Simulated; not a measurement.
Si: geometry relaxation (part 2 of 2)

The same run, continued: Si (Cccm, 6 atoms in the cell); DFT PBE, scalar-relativistic, plane waves, PAW, no spin polarisation; cutoff 420 eV, 10×10×6 k-mesh, Gaussian smearing of 0.1 eV. The structure was made by a generator, so it may or may not be a known phase.

Geometry of the input (Å; fractional positions):
```
2.1995  -4.1361  0.0000
2.1995  4.1361  0.0000
0.0000  0.0000  7.0856
Si 0.5000  0.5000  0.7500
Si 0.5000  0.5000  0.2500
Si 0.3175  0.1050  0.5000
Si 0.6825  0.8950  0.5000
Si 0.1050  0.3175  0.0000
Si 0.8950  0.6825  0.0000
```

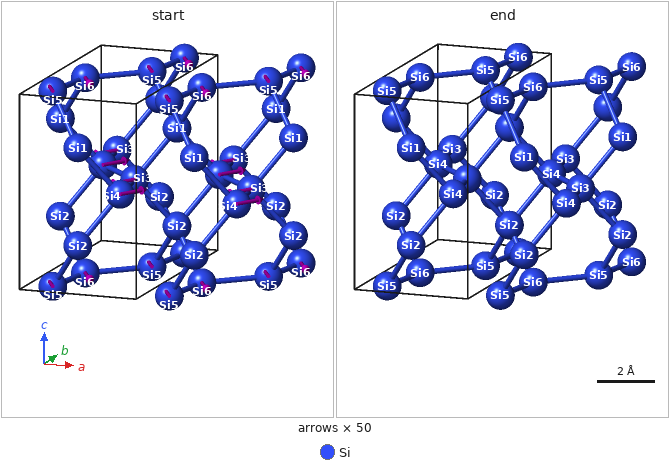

*Before (left) and after (right) the relaxation, at one scale (ball-and-stick view of the cell 2 times as large as that of the calculation, set on its symmetry axes, repeated 2 × 1 × 1, seen slightly off an axis). The pink arrows give the displacements (without the part carried along by the change of the cell), magnified 50 times.*

The energy falls by 3.2 meV per atom in 4 geometry steps. Largest force component: 0.07 eV/Å at the start, 0.0062 eV/Å at the end. The pressure goes from 0.18 to 0.00 GPa. The largest moves relative to the cell, 0.025 Å, are those of Si3, Si4, Si5 and Si6. The volume changes by −0.9 %, with a 4.399 → 4.273 Å (−2.9 %), b 8.272 → 8.439 Å (+2.0 %), c 7.086 → 7.085 Å (0.0 %). Among the contacts that change: Si3–Si4 2.403 → 2.409 Å. Among the angles that change: Si4–Si3–Si4 141.6° → 144.4°, Si1–Si3–Si4 97.8° → 95.1°, Si3–Si2–Si6 136.1° → 134.0°. The space group stays Cccm (No. 66). A last SCF at the same geometry on a re-selected plane-wave basis shifts the energy by next to nothing (0.0 meV per atom). (Atoms are counted from 1 in the order of the input.)

```
basis re-selected at this cell: Δ(F+E_penalty+E_count) = -3.493e-5 eV, ΔP = -0.000 GPa vs the last step (what re-selecting the basis moved, of the pressure what is left beyond the Pulay correction that the steps carried, after the strain that the cell walked since its last selection, with what the two solves' SCF thresholds leave and, on support functions, any second-order correction that the steps lacked; it is no measure of the basis error at this ecutwfc). This SCF's stress stands 2.80e-2 GPa from its target on what of the cell is left free (relax.cell.stress_tol is 5.00e-2 GPa) and its largest allowed force component is 6.21e-3 eV/Å (relax.f_tol is 1.00e-2 eV/Å): within both
SCF converged after 5 iterations
Free energy (F): -3812.408401 eV
Harris-Foulkes:  -3812.408401 eV  (|F-HF|=9.09e-12)
Internal energy: -3812.396391 eV  (E = F + TS)
E sigma→0 (E₀):  -3812.402396 eV
Entropy (-TS):   -0.012010 eV (-2.002 meV/atom)
Fermi energy:    5.677500 eV
--- Per-component energies (eV) ---
  E_band       = 15.771595
  E_kinetic    = 237.628770
  E_local      = -201.467325  (includes V_loc(G=0)·N_el)
  E_nonlocal   = 155.461103
  E_hartree    = 57.799640
  E_xc         = -329.279347
  E_vxc        = -277.848749  (∫ρ·V_xc dr)
  E_paw        = -3075.357375  (= ΣΔE_a)
  E_vpaw       = -13.601497  (= ΣTr[D̂ρ^β])
  E_aug_tail   = 0.000039  (compensation charges beyond the density's cutoff)
  E_ewald      = -657.181897
  E_smearing   = -0.012010  (= −TS)
  E_closure    = -0.000000  (closes the sum)
  Σ components = -3812.408401   (vs F -3812.408401, Δ=0.00e0)
--- Forces (eV/Å), atoms counted from 1 ---
  atom   1  Si     0.00000000     0.00000000     0.00000000
  atom   2  Si     0.00000000    -0.00000000    -0.00000000
  atom   3  Si    -0.00163204     0.00621351    -0.00000000
  atom   4  Si     0.00163204    -0.00621351     0.00000000
  atom   5  Si    -0.00163204    -0.00621351     0.00000000
  atom   6  Si     0.00163204     0.00621351    -0.00000000
  max |Σ_I F_I| component: 6.94e-18 eV/Å
--- Stress (GPa, compression-positive) ---
       -0.017263       0.000000      -0.000000
        0.000000       0.028016       0.000000
       -0.000000       0.000000      -0.014442
  P = ⅓ Tr σ = -0.0012 GPa (-0.012 kbar)
--- Band table (eV; the first three rows and the last of 124) ---
  k-point 0: bands = ["-6.3570", "-4.3816", "-2.7251", "1.1743", "1.2738", "1.3278", "2.4575", "2.8394", "3.4494", "3.9929", "4.4752", "4.6931", "5.8136", "6.2583", "6.6723", "6.9825", "7.2973", "7.4118"]
  k-point 1: bands = ["-6.2839", "-4.6977", "-2.2827", "1.0762", "1.2917", "1.3397", "2.4166", "2.7439", "3.1594", "3.8838", "4.3362", "4.4998", "5.8745", "6.4352", "6.9807", "7.3837", "7.6124", "7.6427"]
  k-point 2: bands = ["-6.0661", "-5.2335", "-1.3793", "0.5918", "1.3323", "1.3614", "2.3180", "2.3369", "3.1637", "3.6346", "4.1204", "4.2012", "6.0301", "6.4551", "7.7072", "7.9067", "8.0923", "8.8508"]
  k-point 123: bands = ["-4.8047", "-4.8047", "-2.4233", "-2.4233", "0.5065", "0.5065", "2.6528", "2.6528", "2.6582", "2.6582", "4.8167", "4.8167", "8.3627", "8.3627", "9.4955", "9.4955", "9.6898", "9.6898"]
--- Relaxed structure (5 steps of the walk, 5 accepted, 1 SCFs on fresh bases) ---
  F+E_penalty+E_count = -3812.40840145 eV   max|allowed force component| = 6.214e-3 eV/Å   (the final SCF, on the basis selected at the relaxed cell)
  cell:  # Å, volume = 127.7586 Å³
    - [2.13663564783468, -4.219557778309124, 0.0]
    - [2.13663564783468, 4.219557778309124, 0.0]
    - [0.0, 0.0, 7.085372004560525]
  atoms:
    - { symbol: Si, position: [0.5, 0.5, 0.7500000000000001] }
    - { symbol: Si, position: [0.5, 0.5, 0.25000000000000006] }
    - { symbol: Si, position: [0.317214328823348, 0.09956024433683484, 0.5000000000000001] }
    - { symbol: Si, position: [0.6827856711766522, 0.9004397556631654, 0.5000000000000001] }
    - { symbol: Si, position: [0.09956024433683484, 0.317214328823348, 0.0] }
    - { symbol: Si, position: [0.9004397556631654, 0.6827856711766522, 0.0] }
```

**Trajectory as extended XYZ (Å, eV, eV/Å), 6 frames, from step=1 to step=6**
```
6
Lattice="2.1995 -4.1361 0.0000 2.1995 4.1361 0.0000 0.0000 0.0000 7.0856" Properties=species:S:1:pos:R:3:forces:R:3 step=1 energy=-3812.38892 pressure_GPa=0.18
Si    2.1995    0.0000    5.3142    0.0000   0.0000   0.0000
Si    2.1995    0.0000    1.7714    0.0000   0.0000   0.0000
Si    0.9293   -0.8790    3.5428   -0.0291  -0.0697   0.0000
Si    3.4697    0.8790    3.5428    0.0291   0.0697   0.0000
Si    0.9293    0.8790    0.0000   -0.0291   0.0697   0.0000
Si    3.4697   -0.8790    0.0000    0.0291  -0.0697   0.0000
6
Lattice="2.1609 -4.1842 0.0000 2.1609 4.1842 0.0000 0.0000 0.0000 7.0948" Properties=species:S:1:pos:R:3:forces:R:3 step=2 energy=-3812.40506 pressure_GPa=0.00
Si    2.1609    0.0000    5.3211    0.0000   0.0000   0.0000
Si    2.1609    0.0000    1.7737    0.0000   0.0000   0.0000
Si    0.9060   -0.9028    3.5474   -0.0056  -0.0053   0.0000
Si    3.4157    0.9028    3.5474    0.0056   0.0053   0.0000
Si    0.9060    0.9028    0.0000   -0.0056   0.0053   0.0000
Si    3.4157   -0.9028    0.0000    0.0056  -0.0053   0.0000
6
Lattice="2.1345 -4.2253 0.0000 2.1345 4.2253 0.0000 0.0000 0.0000 7.0759" Properties=species:S:1:pos:R:3:forces:R:3 step=3 energy=-3812.40813 pressure_GPa=-0.00
Si    2.1345    0.0000    5.3069    0.0000   0.0000   0.0000
Si    2.1345    0.0000    1.7690    0.0000   0.0000   0.0000
Si    0.8870   -0.9224    3.5379    0.0116   0.0285   0.0000
Si    3.3819    0.9224    3.5379   -0.0116  -0.0285   0.0000
Si    0.8870    0.9224    0.0000    0.0116  -0.0285   0.0000
Si    3.3819   -0.9224    0.0000   -0.0116   0.0285   0.0000
6
Lattice="2.1337 -4.2203 0.0000 2.1337 4.2203 0.0000 0.0000 0.0000 7.0945" Properties=species:S:1:pos:R:3:forces:R:3 step=4 energy=-3812.40820 pressure_GPa=-0.02
Si    2.1337    0.0000    5.3209    0.0000   0.0000   0.0000
Si    2.1337    0.0000    1.7736    0.0000   0.0000   0.0000
Si    0.8908   -0.9184    3.5472   -0.0125   0.0017   0.0000
Si    3.3767    0.9184    3.5472    0.0125  -0.0017   0.0000
Si    0.8908    0.9184    0.0000   -0.0125  -0.0017   0.0000
Si    3.3767   -0.9184    0.0000    0.0125   0.0017   0.0000
6
Lattice="2.1366 -4.2196 0.0000 2.1366 4.2196 0.0000 0.0000 0.0000 7.0854" Properties=species:S:1:pos:R:3:forces:R:3 step=5 energy=-3812.40837 pressure_GPa=-0.00
Si    2.1366    0.0000    5.3140    0.0000   0.0000   0.0000
Si    2.1366    0.0000    1.7713    0.0000   0.0000   0.0000
Si    0.8905   -0.9184    3.5427   -0.0016   0.0062   0.0000
Si    3.3828    0.9184    3.5427    0.0016  -0.0062   0.0000
Si    0.8905    0.9184    0.0000   -0.0016  -0.0062   0.0000
Si    3.3828   -0.9184    0.0000    0.0016   0.0062   0.0000
6
Lattice="2.1366 -4.2196 0.0000 2.1366 4.2196 0.0000 0.0000 0.0000 7.0854" Properties=species:S:1:pos:R:3:forces:R:3 step=6 energy=-3812.40840 pressure_GPa=-0.00
Si    2.1366    0.0000    5.3140    0.0000   0.0000   0.0000
Si    2.1366    0.0000    1.7713    0.0000   0.0000   0.0000
Si    0.8905   -0.9184    3.5427   -0.0016   0.0062   0.0000
Si    3.3828    0.9184    3.5427    0.0016  -0.0062   0.0000
Si    0.8905    0.9184    0.0000   -0.0016  -0.0062   0.0000
Si    3.3828   -0.9184    0.0000    0.0016   0.0062   0.0000
```

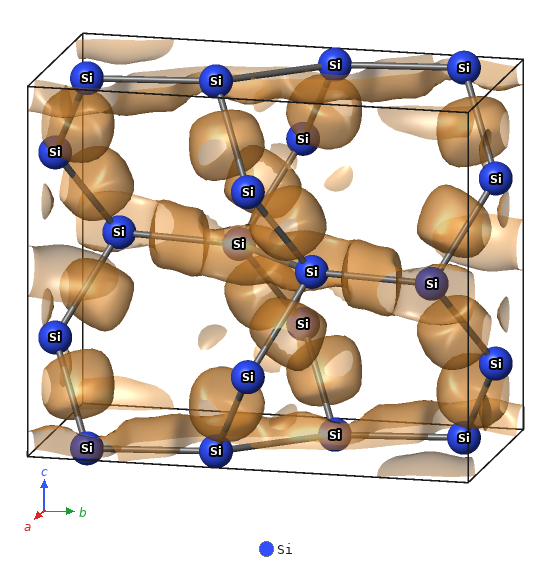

*Isosurface of the electron localisation function at 0.75 (orange), seen slightly off an axis. Core shells and regions of very low density are left out. Sticks mark near contacts. The outline is the cell set on symmetry axes.*

Values along some short contacts: Si–Si (2.35 Å): the ELF peaks at about 0.95 between the atoms, which marks a shared electron pair. The fields are those of the smooth PAW valence density.

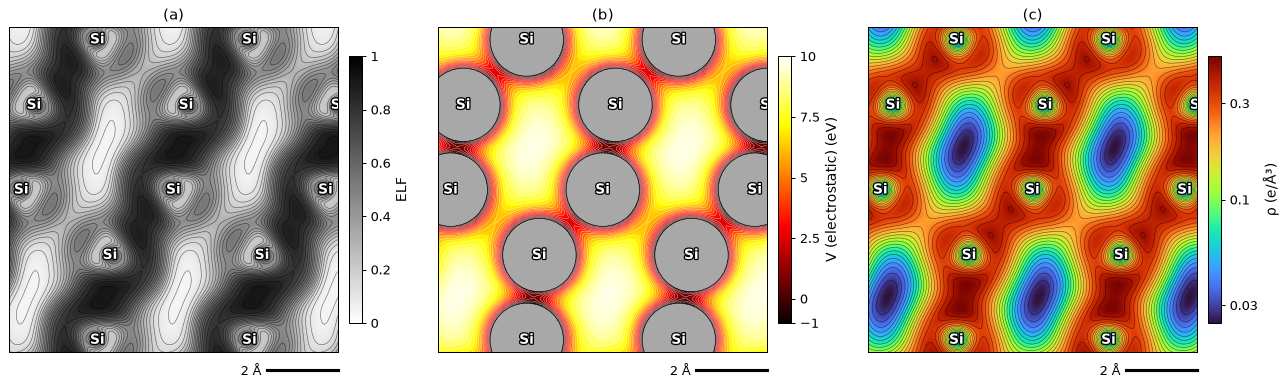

*(a) ELF; (b) electrostatic potential energy of an electron; (c) valence electron density on the (001) plane of the conventional cell. Grey discs, where drawn, cover atomic cores.*

The plane passes through Si nuclei. Si–Si (2.56 Å): the density is about 0.39 e/Å³ at the midpoint, a local maximum along the line; the ELF peaks at about 0.85 between the atoms, which marks a shared electron pair. Away from the nuclei the density in this plane falls to 0.02 e/Å³ at its lowest. Outside the cores the potential energy rises away from the atoms and is highest about 2.3 Å from the nearest atoms; outside the discs it spans about 11 eV, and its zero is arbitrary.

**Key numbers**

```json
{"quantity": "outcome", "value": "converged"}
{"quantity": "space group (tolerance 0.01 Å)", "value": "Cccm (66)"}
{"quantity": "electrons treated", "value": "24"}
{"quantity": "free energy", "value": "−3812.4084 eV"}
{"quantity": "Fermi energy", "value": "5.677 eV"}
{"quantity": "gap on the k-point mesh", "value": "none (metallic)"}
{"quantity": "pressure", "value": "0.00 GPa"}
{"quantity": "final volume", "value": "127.76 Å³"}
{"quantity": "largest force (length of the vector) at the end", "value": "0.006 eV/Å"}
{"quantity": "final cell", "value": "a = 4.730 Å, b = 4.730 Å, c = 7.085 Å, α = 90.00°, β = 90.00°, γ = 126.29°"}
{"quantity": "wall time", "value": "1.9 min"}
{"quantity": "peak memory", "value": "0.52 GiB"}
```

Hardware: one thread of Arm Neoverse V1. The host was shared, and the program was a development build.
